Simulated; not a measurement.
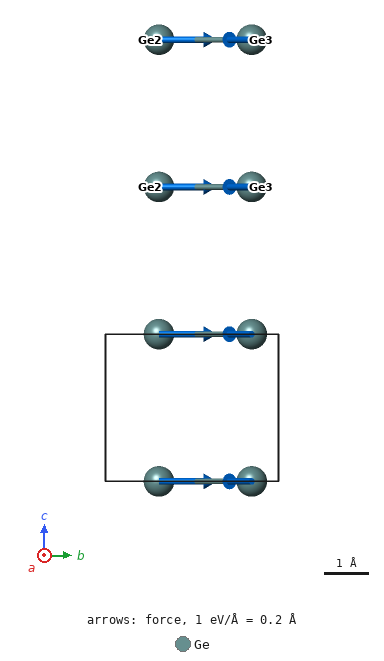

Starting geometry of a crystal of Ge (a generated structure, set up in P-6m2) (coarse preliminary run) with the computed forces as blue arrows. A ball-and-stick model of the cell of the calculation, repeated 1 × 1 × 3 with one cell outlined, seen along the a axis.

Computed with DFT PBE, scalar-relativistic, plane waves, PAW.

The input:
```yaml
crystal:
  lattice:
    - [4.60730453, 0.0, 0.0]
    - [-2.30365227, 3.99004277, 0.0]
    - [0.0, 0.0, 3.39487853]
  atoms:
    - { symbol: Ge, position: [0.15451989, 0.84548011, 0.0] }
    - { symbol: Ge, position: [0.15451989, 0.30903978, 0.0] }
    - { symbol: Ge, position: [0.69096022, 0.84548011, 0.0] }
basis:
  ecutwfc: 420
kpoints:
  mp_grid: { grid: [6, 6, 6] }
hamiltonian:
  xc: pbe
scf:
  occupations: { method: gaussian, width: 0.1 }
  lower_state_search: "off"
output:
  forces: true
  stress: true
  eigenvalues: true
relax:
  adjacent_minimum: "off"
  f_tol: 0.04
  max_steps: 70
  cell: { stress_tol: 0.4 }
```

Launched with:
```bash
dft run input.yaml --threads 1 --pin off --max-ram 2560MiB --backend cpu --events-out ev --progress --plain --runs-dir out
```

Question: What follows when this structure is relaxed?

Answer: It isn't relaxed: the largest force vector, on Ge atoms, is 6.70 eV/Å. The atoms end up moving mostly along the starting forces (cosine between the two patterns 1.00). The largest moves relative to the cell, 0.11 Å, are those of Ge1, Ge2 and Ge3. Ge1 goes along [1 −1 0]. Cell: a = b 4.607 → 5.360 Å (+16.3 %), c 3.395 → 2.707 Å (−20.3 %). Volume +7.9 %. Near-neighbour distances that change, for instance: Ge1–Ge1 3.395 → 2.707 Å, Ge1–Ge2 2.136 → 2.680 Å, Ge1–Ge2 (another image) 2.472 → 2.680 Å. The space group (tolerance 0.01 Å) goes from P-6m2 (No. 187) to P6/mmm (No. 191). The energy falls by 1241 meV per atom in 8 accepted moves (10 points after the start). The largest force component goes from 6.7 to 0.00043 eV/Å. Pressure: 31.22 GPa at the start and 0.10 GPa at the end. At 2 points the geometry stayed and the basis and grid were re-selected for the new cell (energy shift of 14.6 meV per atom at most each time). The run took 110 s on 1 thread of Arm Neoverse N1, with other jobs on the host, peak memory 0.37 GiB.
